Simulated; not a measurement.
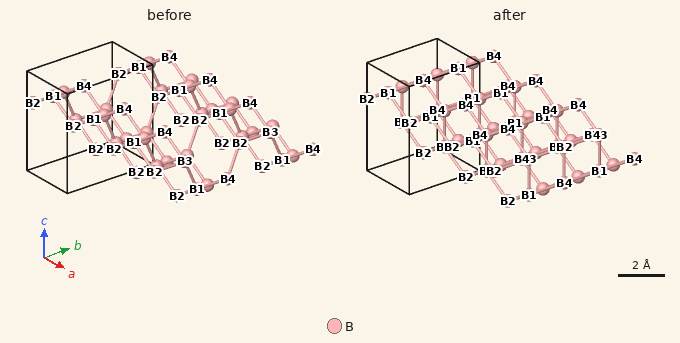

The structure of a crystal of B (a generated structure, set up in Imma) (coarse preliminary run) before (left) and after (right) a relaxation, at one scale.

Style: ball-and-stick. Shown: the conventional cell (2 times the calculation's cell), repeated 3 × 2 × 1 with one cell outlined, from a free direction. Lengths and directions refer to the drawn axes.

Theory: DFT PBE, scalar-relativistic, plane waves, PAW.

Input file:
```yaml
crystal:
  lattice:
    - [-1.43534662, 2.34965851, 2.41266758]
    - [1.43534662, -2.34965851, 2.41266758]
    - [1.43534662, 2.34965851, -2.41266758]
  atoms:
    - { symbol: B, position: [0.91153082, 0.340463, 0.57106782] }
    - { symbol: B, position: [0.73060483, 0.659537, 0.07106782] }
    - { symbol: B, position: [0.08846918, 0.659537, 0.42893218] }
    - { symbol: B, position: [0.26939517, 0.340463, 0.92893218] }
basis:
  ecutwfc: 420
kpoints:
  mp_grid: { grid: [8, 8, 8] }
hamiltonian:
  xc: pbe
scf:
  occupations: { method: gaussian, width: 0.1 }
  lower_state_search: "off"
output:
  forces: true
  stress: true
  eigenvalues: true
relax:
  adjacent_minimum: "off"
  f_tol: 0.04
  max_steps: 70
  cell: { stress_tol: 0.4 }
```

Run as
```bash
dft run input.yaml --threads 1 --pin off --max-ram 2560MiB --backend cpu --events-out ev --progress --plain --runs-dir out
```

Q: What changed between the two?

A: The largest moves relative to the cell, 0.28 Å, are those of B1, B2, B3 and B4. B4 goes roughly along +b. The drawn cell changes as follows: a 2.871 → 3.004 Å (+4.7 %), b 4.699 → 3.867 Å (−17.7 %), c 4.825 → 5.232 Å (+8.4 %); the volume changes by −6.6 %. Some distances before and after: B1–B4 3.018 → 1.933 Å, B1–B4 (another image) 1.682 → 1.934 Å, B1–B2 1.680 → 1.741 Å. New near contacts form: B1–B4 (3.02 → 1.93 Å), B2–B3 (3.02 → 1.93 Å). Among the angles between lasting bonds that change: B3–B1–B4 113.5° → 90.0°. The space group (tolerance 0.01 Å) goes from Imma (No. 74) to Cmmm (No. 65). The energy falls by 217 meV per atom in 13 accepted moves (15 points after the start). The largest force component goes from 1.6 to 0.0037 eV/Å. Pressure: 19.92 GPa at the start and −0.10 GPa at the end. At 2 points the geometry stayed and the basis and grid were re-selected for the new cell (energy shift of 2.1 meV per atom at most each time). The run took 36 s on 1 thread of Arm Neoverse V1, with other jobs on the host, peak memory 0.31 GiB.
